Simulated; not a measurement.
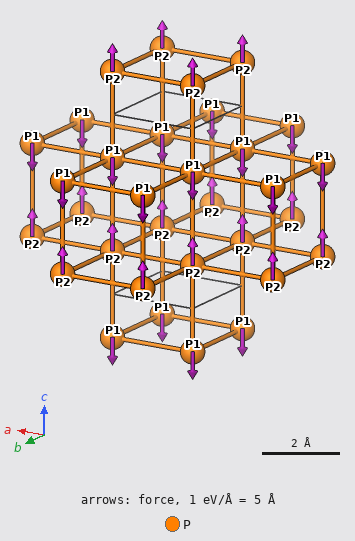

Starting geometry of crystalline P (a generated structure, set up in P4/mmm) with the computed forces as purple arrows. Style: ball-and-stick. Shown: the cell of the calculation, from a free direction.

Theory: DFT PBE, scalar-relativistic, plane waves, PAW. Settings: plane-wave cutoff 420 eV; k-point mesh 22 × 22 × 12; occupations gaussian; smearing width 0.1 eV; no spin polarisation; cell and atoms relaxed; force threshold 0.01 eV/Å; at most 80 steps.

> What follows when this structure is relaxed?

It isn't relaxed: the largest force vector, on P atoms, is 0.15 eV/Å. The atoms end up moving mostly along the starting forces (cosine between the two patterns 1.00). The energy falls by 3.5 meV per atom in 5 accepted moves (6 points after the start). Largest force component: 0.15 eV/Å at the start, under 0.0001 eV/Å at the end. Pressure: 0.25 GPa at the start and 0.00 GPa at the end. The SCF was repeated once at an unchanged geometry on a basis and grid sized afresh for the cell, which shifted the energy by less than 0.05 meV per atom at most. The largest moves relative to the cell, 0.046 Å, are those of P1 and P2. P1 goes along −c. The drawn cell changes as follows: a = b 2.454 → 2.447 Å (−0.3 %), c unchanged at 4.880 Å; the volume changes by −0.6 %. Near-neighbour distances that change, for instance: P1–P2 2.533 → 2.440 Å, P1–P2 (another image) 2.347 → 2.440 Å, P1–P1 2.454 → 2.447 Å. The space group (tolerance 0.01 Å) goes from P4/mmm (No. 123) to Pm-3m (No. 221).

Timing: the PBE cell relaxation behind this (2 atoms in its input) took 65 s (wall time) on one thread of Arm Neoverse V2, with a peak memory of 0.44 GiB. Launch command: `dft run input.yaml --threads 1 --pin off --max-ram 2048MiB --backend cpu --events-out ev --progress --plain --runs-dir out`. The host was shared, so the time is rough. The program was a development build.
